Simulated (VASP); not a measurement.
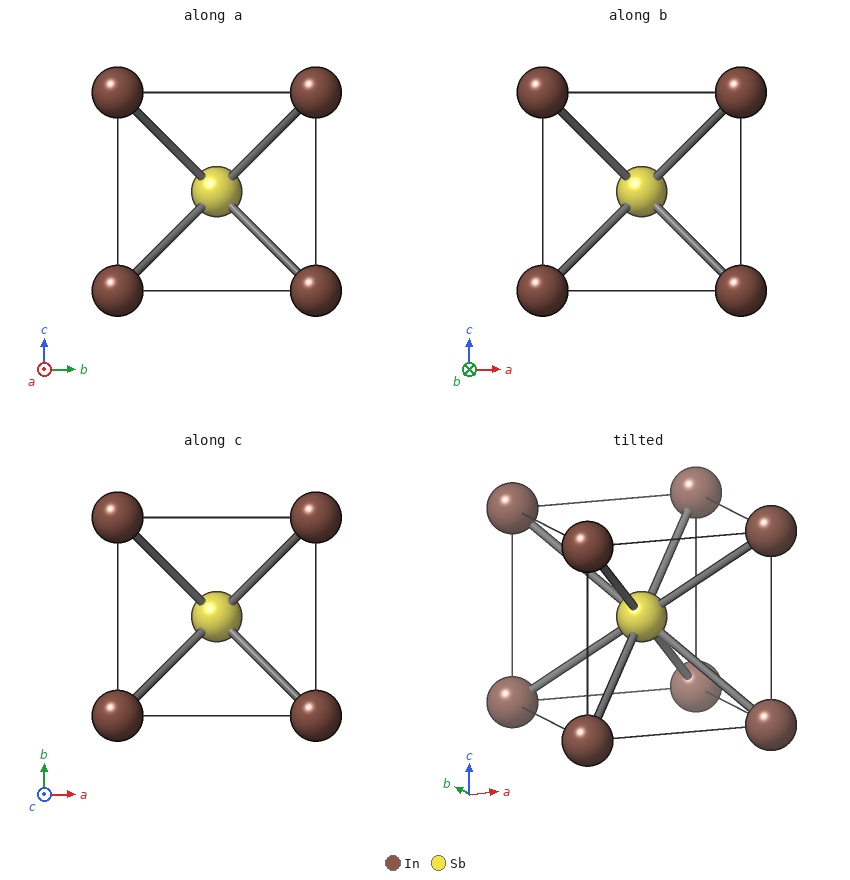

Shown here is a ball-and-stick view of the crystal, taken along the a axis, along the b axis, along the c axis and slightly off an axis. Lines trace the edges of the conventional unit cell.

Lattice parameters: a = 3.796 Å, b = 3.796 Å, c = 3.796 Å, α = 90.00°, β = 90.00°, γ = 90.00°.

**Convert the drawing into a table of Wyckoff sites.**

Space group Pm-3m (No. 221).
```csv
atom,site,x,y,z
In,1a,0.0000,0.0000,0.0000
Sb,1b,0.5000,0.5000,0.5000
```

Its origin is a structure type filled with these elements by a generator (whether the compound takes this form wasn't checked). Atoms and cell were optimised with DFT, PBE, plane waves, PAW in VASP 6.6.1.

The PBE relaxation behind this (2 atoms in its input) took 18 s (wall time) on one MPI rank of Intel Xeon Platinum 8488C. The command was `mpirun -np 1 vasp_std`. The host was shared with other jobs, which can slow a run.
